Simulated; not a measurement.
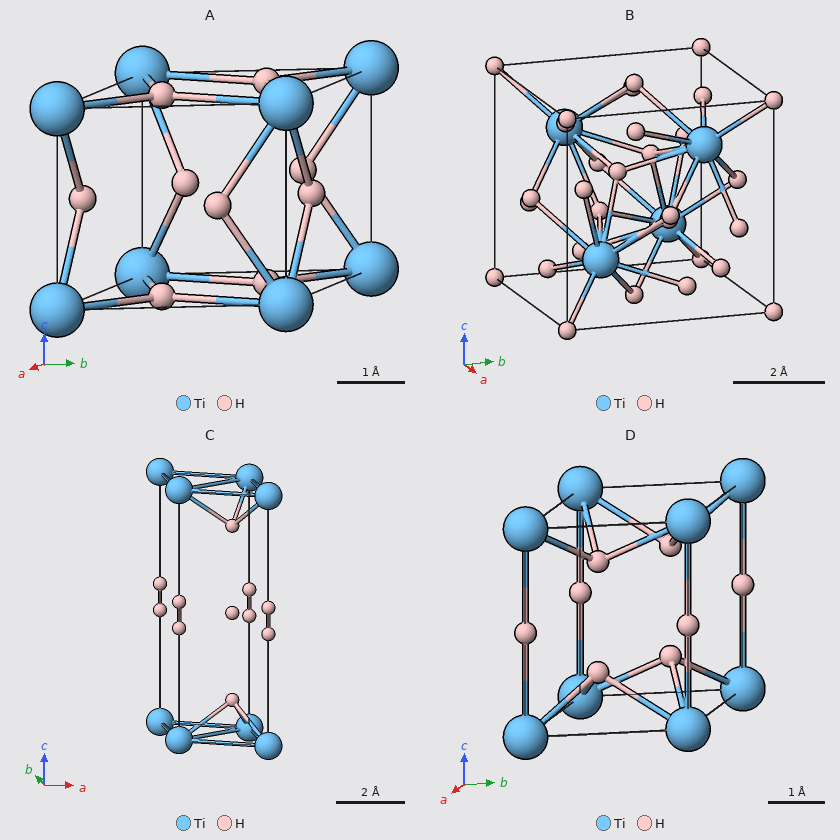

Four structures of TiH5, each relaxed to rest (conventional cells in solid outline, small ones repeated, each panel with its own scale). Method: DFT PBE, scalar-relativistic, plane waves, PAW, without spin polarisation.

Question: Give the type and space group of each panel.

Answer: A: 6 atoms a cell on a primitive hexagonal lattice, P-62m; B: 24 atoms a cell on a face-centred cubic lattice, F-43m; C: 6 atoms a cell on a primitive hexagonal lattice, P-6m2; D: 6 atoms a cell on a primitive hexagonal lattice, P6/mmm.

Question: Which of these is lowest in energy, and how far above it do the others lie?

Answer: D, then A (+96 meV/atom), B (+293 meV/atom) and C (+399 meV/atom), energies at zero smearing.

Question: Collect the results in a table.

Answer:
| panel | structure | E − E(lowest) (meV/atom) | volume (Å³/atom) | gap (eV) |
| --- | --- | --- | --- | --- |
| D | P6/mmm | 0 | 5.1 | metal |
| A | P-62m | 96 | 5.3 | metal |
| B | F-43m | 293 | 4.8 | metal |
| C | P-6m2 | 399 | 8.5 | metal |

Some of these may be structure types tried for this composition rather than known phases, and the most stable form need not be among them. Gaps are taken on the k-mesh, the band path or extra points of each run.

Time and hardware: 4 timed runs behind this (PBE cell relaxation; inputs of 6 atoms) needed 14 to 57 s of wall time each, on one thread of various Arm Neoverse and Intel Xeon processors. Launch command of the longest: `dft run input.yaml --threads 1 --pin off --max-ram 2560MiB --backend cpu --events-out ev --progress --plain --runs-dir out`. The hosts were shared, and the program was a development build.
